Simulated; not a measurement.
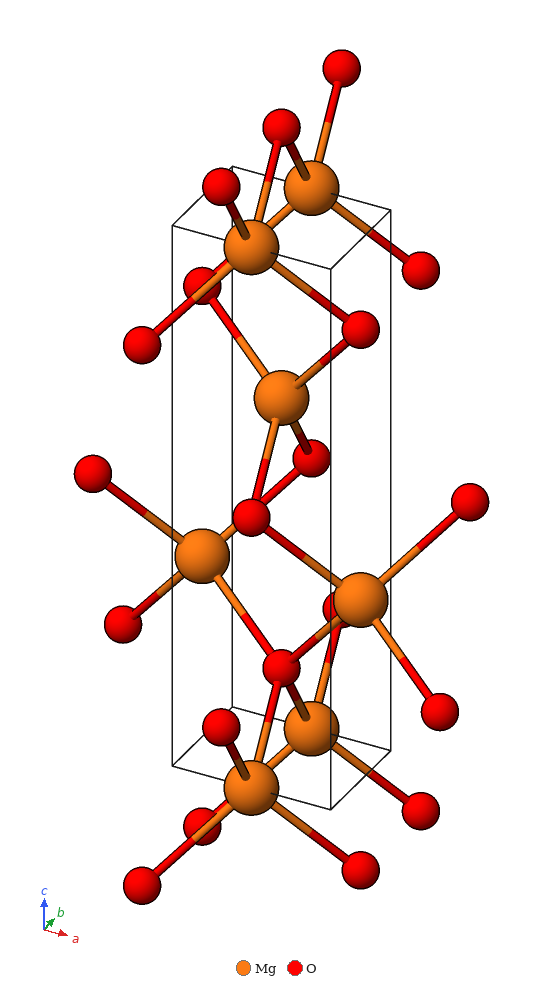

Ball-and-stick representation of a periodic structure, projected slightly off an axis. One conventional unit cell is framed, with atoms on its boundary repeated. Some atoms of the next cells are drawn as well. Cell: a = 3.12 Å, b = 3.12 Å, c = 7.75 Å, α = 90.00°, β = 90.00°, γ = 120.00°.

Origin of the cell: a structure type filled with these elements by a generator (whether the compound takes this form wasn't checked). Earlier steps of the study may have refined or changed the cell and positions. The program was used for an electronic-structure calculation on it.

### What is this?

The solid is MgO. The structure has P6_422 (No. 181) symmetry and a primitive hexagonal lattice. In the cell are 3 Mg, 3 O, which makes 3 formula units. The coordination shell of Mg holds four O at about 2.0 Å. O is coordinated by four Mg at about 2.0 Å. The bonds build a three-dimensional framework.

The calculation used DFT PBE, scalar-relativistic, plane waves, PAW, with a cutoff energy of 420 eV, Brillouin-zone sampling on a 12×12×4 mesh, Gaussian smearing of 0.02 eV, no spin polarisation.

### Classify it as metallic or gapped, with the value.

An insulator at this level, with a gap of 3.02 eV, direct.

### Predict the Bader charges.

Mg +1.71 e; O -1.71 e.

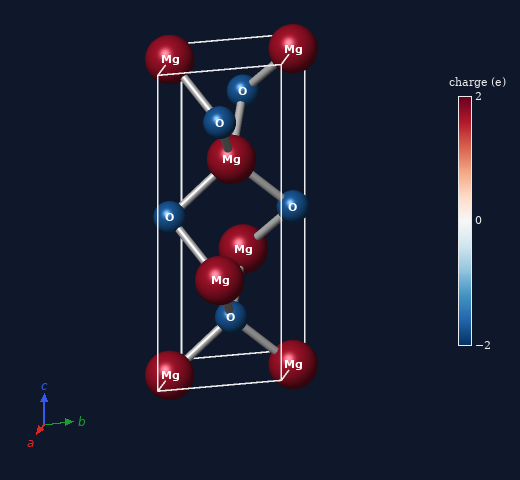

The atoms coloured by those charges. The run's cell of 6 atoms is drawn.

### Does this geometry sit at a stationary point of the energy?

Yes. All forces vanish to within 0.01 eV/Å. The pressure is 0.0 GPa, close to zero.

The PBE single point behind this (6 atoms in its input) took 83 s of wall time on one thread of Arm Neoverse V2, with a peak memory of 0.44 GiB. Command: `dft run input.yaml --threads 1 --pin off --max-ram 2560MiB --backend cpu --events-out ev --progress --plain --runs-dir out`. The host was shared with other jobs. The program was a development build.
